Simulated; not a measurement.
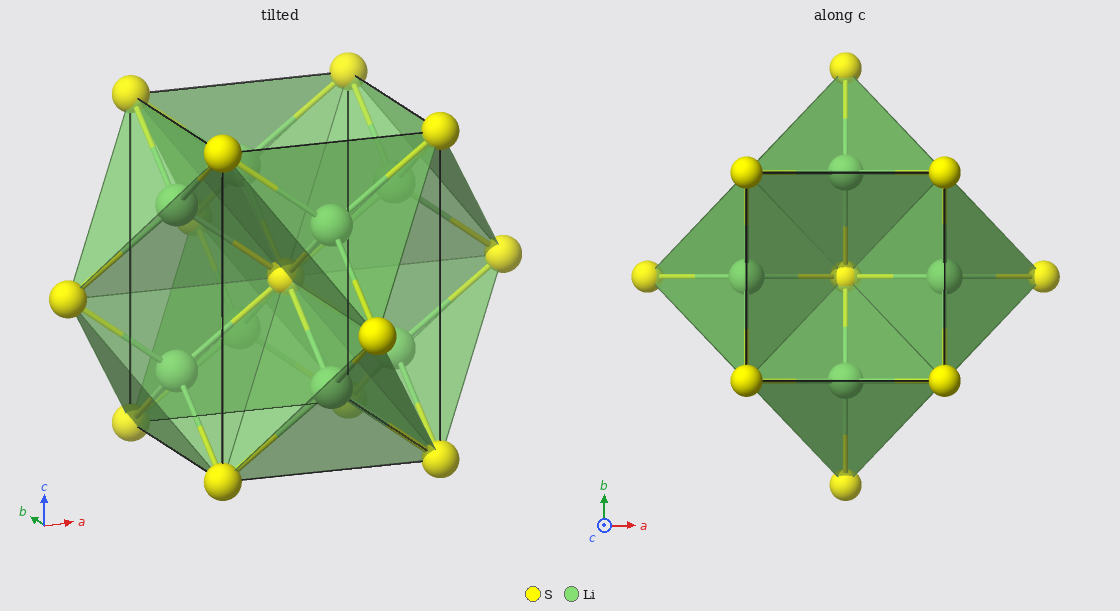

Structure drawing (polyhedral), viewed slightly off an axis and along the c axis. Lines trace the edges of the conventional unit cell. Some neighbours outside the box are added.

Li2S, space group Immm (No. 71), a = 3.923 Å, b = 4.124 Å, c = 5.691 Å, α = 90.00°, β = 90.00°, γ = 90.00°. The structure comes from a structure type filled with these elements by a generator (whether the compound takes this form wasn't checked). The cell was then strained or its atoms displaced on purpose. It went into a calculation with the program.

This one geometry was computed with an electronic-structure code (DFT, plane waves, PAW) at three levels of theory: PBE, r2SCAN and HSE06. It was relaxed with r2SCAN and then strained.

Q: How does the band gap change with the level of theory?

A: PBE: a gap of 3.28 eV, indirect; r2SCAN: a gap of 3.76 eV, indirect; HSE06: a gap of 4.22 eV, indirect.

Q: Collect the results in a table.

A:
| level | cutoff (eV) | k-mesh of the run's cell | gap (eV) | pressure (GPa) |
| --- | --- | --- | --- | --- |
| PBE | 420 | 8×8×8 | 3.28 | 0.4 |
| r2SCAN | 500 | 8×8×8 | 3.76 | 0.1 |
| HSE06 | 420 | 6×6×6 | 4.22 | -0.3 |

Gaps are taken on the k-mesh, the band path or extra points of each run.

Wall time of the runs with 3 atoms in the input: PBE single point, 1 s; r2SCAN single point, 2 s; HSE06 single point, 22 s. They ran on 4 threads of Arm Neoverse V2. The times give a sense of scale, and aren't a controlled comparison. The hosts were shared with other jobs. The program was a development build.
